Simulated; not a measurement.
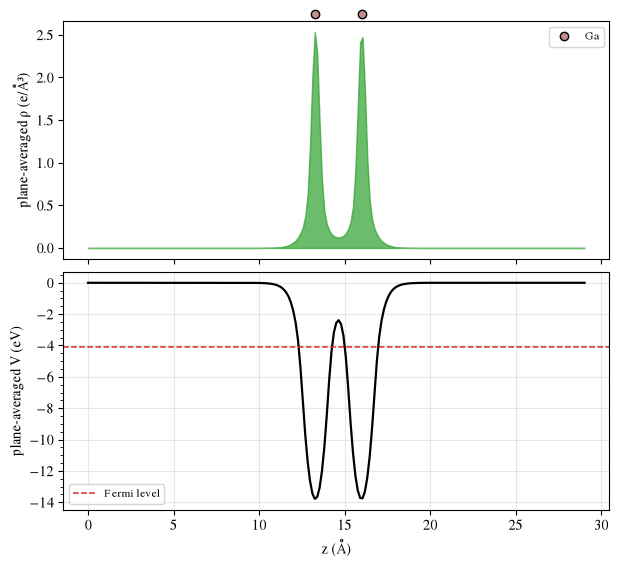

*Ga. Plane average of the electrostatic potential (local pseudopotential plus Hartree) felt by an electron and of the valence electron density across the slab. Circles mark the heights of the atoms.*

A structure generated by program, which may or may not match a known phase.

Theory: DFT PBE, scalar-relativistic, plane waves, PAW.

The density is the valence pseudo-density of a PAW calculation; it isn't the true density close to the nuclei.

```
CELL_PARAMETERS angstrom
2.81479 0.00000 0.00000
-1.40739 2.43768 0.00000
0.00000 0.00000 29.17244
ATOMIC_POSITIONS crystal
Ga 0.00000 0.00000 0.33782
Ga 0.00000 0.00000 0.24492
```

### Read off the work function of this surface.

The potential is flat in the vacuum, 4.07 eV above the Fermi level; this is the work function, the same on both faces.

### How thick is the slab, and how wide the vacuum?

The outermost nuclei are 2.7 Å apart, in 2 atomic planes; the rest of the cell's height, 26.5 Å, is vacuum.

The PBE single point behind this (2 atoms in its input) took 47 s of wall time on one thread of Arm Neoverse V1, with a peak memory of 0.52 GiB. The host was shared, so the time is rough. The program was a development build.
